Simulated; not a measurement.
**ZrN: density, localisation and related maps**

The calculation's input:

```
crystal:
  lattice:
    - [0.0, 2.29, 2.29]
    - [2.29, 0.0, 2.29]
    - [2.29, 2.29, 0.0]
  atoms:
    - { symbol: Zr, position: [0.0, 0.0, 0.0] }
    - { symbol: "N", position: [0.5, 0.5, 0.5] }
scf:
  occupations: { method: gaussian, width: 0.1 }
output:
  forces: true
  stress: true
  eigenvalues: true
  write_density: true
  write_potential: true
  elf: true
  volumetric_format: npy
hamiltonian:
  xc: lda
kpoints:
  mp_grid: { grid: [16, 16, 16] }
relax:
  f_tol: 0.005
  max_steps: 60
  cell: { stress_tol: 0.02 }
```

Run with:

```sh
dft run input.yaml --threads 4 --pin off --max-ram 8192MiB --backend cpu --events-out ev --progress --plain --runs-dir out
```

Below, planes, directions and counts refer to the conventional cell (a = 4.52 Å, b = 4.52 Å, c = 4.52 Å, α = 90.00°, β = 90.00°, γ = 90.00°).

The fields are those of the relaxed geometry.

Space group Fm-3m; a generated structure, not necessarily the stable one; computed without spin polarisation.

Theory: DFT LDA, scalar-relativistic, plane waves, PAW.

In a PAW calculation such maps are meaningful between the atoms, not at the nuclei.

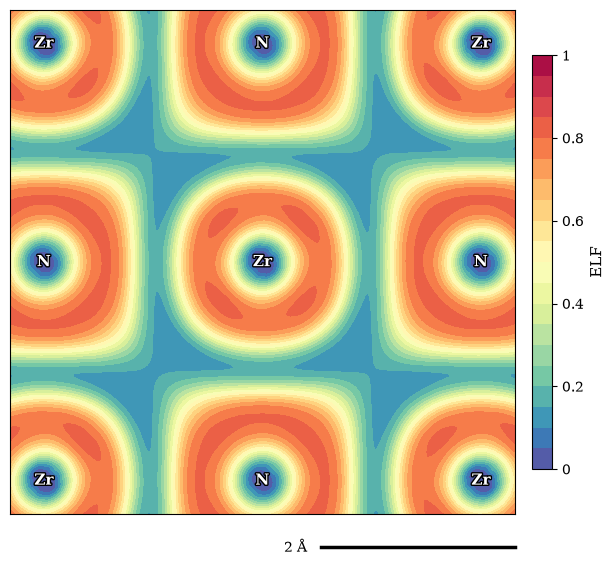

Figure 1. Electron localisation function on the (010) plane of the conventional cell.

> What does the map show?

The plane passes through Zr and N nuclei. Zr–N (2.26 Å): the ELF peaks at about 0.80 in the valence shell of N, 0.7 Å from its nucleus, and drops to about 0.15 between the two atoms; no localised pair shows between them. Zr–Zr (3.20 Å): the ELF is about 0.15 at the midpoint; no shared electron pair shows on this line. The features right at Zr lie inside the PAW spheres, where the map follows smoothed inner orbitals and isn't to be read closely.

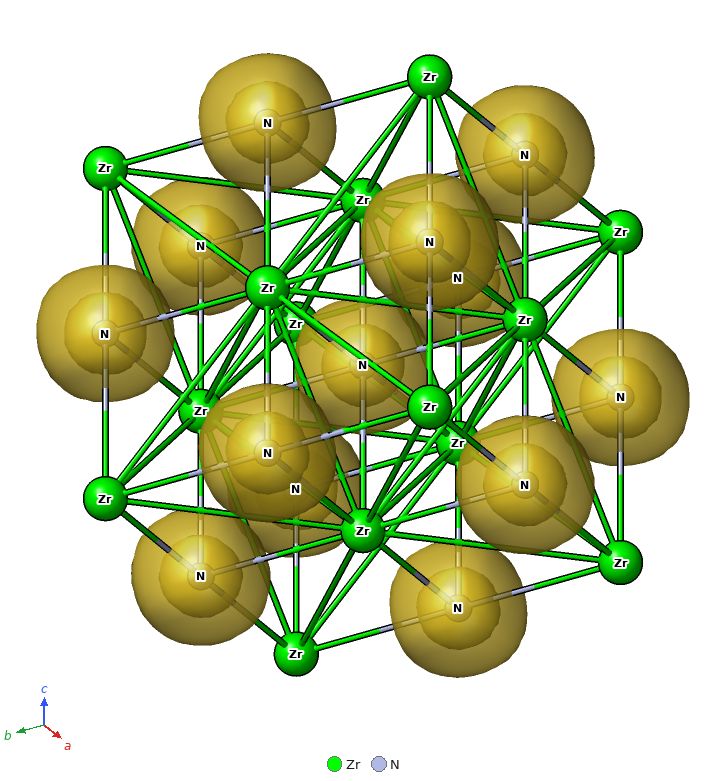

Figure 2. Isosurface of the ELF at 0.75 (yellow), seen at an oblique angle. Core shells and regions of very low density are left out. Sticks mark near contacts.

> What do the ELF domains correspond to?

The ELF exceeds this value in four regions wrapped around N (the valence shell of each), counted in one cell of 8 atoms. Any copies at cell faces, edges or corners count once.

> Does the calculation give a band gap?

It is metallic or semimetallic at this level of theory: no gap opens.

Time and hardware: the LDA cell relaxation behind this (2 atoms in its input) took 6.5 s of wall time on 4 threads of AMD EPYC 7R43 (Zen 3), with a peak memory of 0.42 GiB. The host was shared, so the time is rough. The program was a development build.
